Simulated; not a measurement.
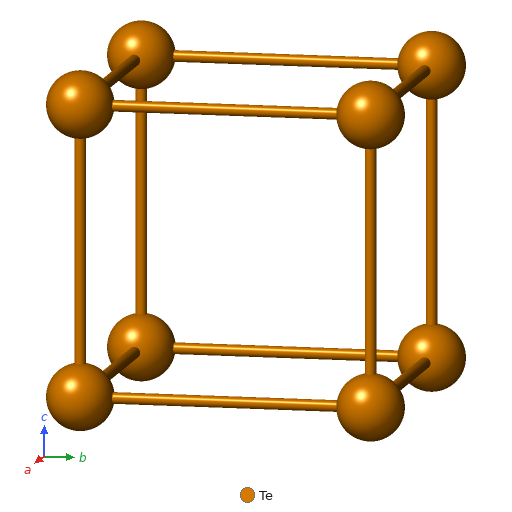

System: Te, space group Pm-3m (No. 221). The picture shows the conventional cell.

Starting cell:
```xyz
1
Lattice="3.2945 0.0000 0.0000 0.0000 3.2945 0.0000 0.0000 0.0000 3.2945" Properties=species:S:1:pos:R:3 pbc="T T T"
Te    0.0000    0.0000    0.0000
```

Input of one of the runs behind the figure:
```
crystal:
  lattice:
    - [3.2500116526, 0.0, 0.0]
    - [0.0, 3.2500116526, 0.0]
    - [0.0, 0.0, 3.2500116526]
  atoms:
    - { symbol: Te, position: [0.0, 0.0, 0.0] }
hamiltonian:
  xc: blyp
  pseudopotentials:
    kind: paw
    paw:
      Te: "pseudopotentials/Te.paw"
basis:
  ecutwfc: 420
  fft_grid_basis: typed
kpoints:
  mp_grid: { grid: [11, 11, 11], shift: [0, 0, 0] }
magnetization:
  spin_polarized: false
scf:
  occupations: { method: fermi_dirac, width: 0.1 }
  lower_state_search: "off"
output:
  stress: true
```

Method: plane-wave DFT, scalar-relativistic PAW made under PBE with cores redone for the functional, no dispersion; the given relaxed cell is scaled uniformly, energy at zero smearing counts from the unscaled cell, pressure at the given Fermi-Dirac smearing is positive in compression. Level: BLYP, no spin polarisation.

wave cutoff 420 eV; smearing width 0.1 eV; k mesh 11×11×11.

V(given) is 35.76 Å³/atom.

Predict the energy change per atom and pressure against V/V(given). The V/V(given) takes the values 0.88, 0.92, 0.96, 1.00, 1.04, 1.08, 1.12.

A third-order Birch–Murnaghan fit gives V0 = 35.64 Å³/atom, B0 = 39.2 GPa and B′ = 4.9. The energy change per atom is 76.21 meV at V/V(given) 0.88 and 53.00 meV at 1.12; the lowest computed point is at V/V(given) 1.00 (0.00 meV). The pressure falls from 6.67 GPa at V/V(given) 0.88 to −3.34 GPa at 1.12, and changes sign near 1.00.

| V/V(given) | energy change per atom (meV) | pressure (GPa) |
| --- | --- | --- |
| 0.88 | 76.21 | 6.67 |
| 0.92 | 30.12 | 3.88 |
| 0.96 | 6.28 | 1.68 |
| 1.00 | 0.00 | −0.06 |
| 1.04 | 7.56 | −1.43 |
| 1.08 | 26.02 | −2.50 |
| 1.12 | 53.00 | −3.34 |

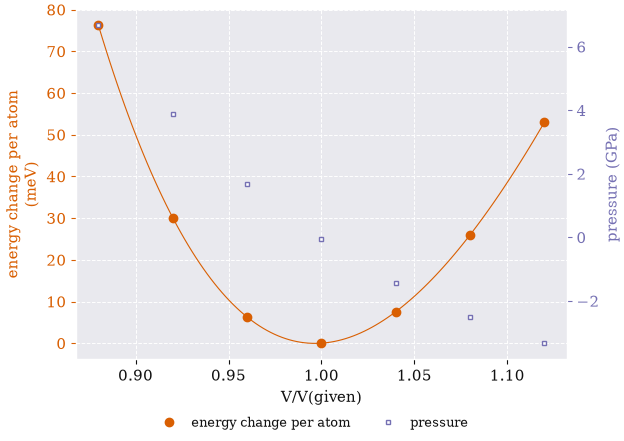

Run times: 7 timed runs behind this (BLYP equation of state) took 1.1 to 1.6 s of wall time each (median 1.3 s), on 2 threads of Intel Xeon Platinum 8488C (Sapphire Rapids). The hosts were shared with other jobs. The program was a development build.
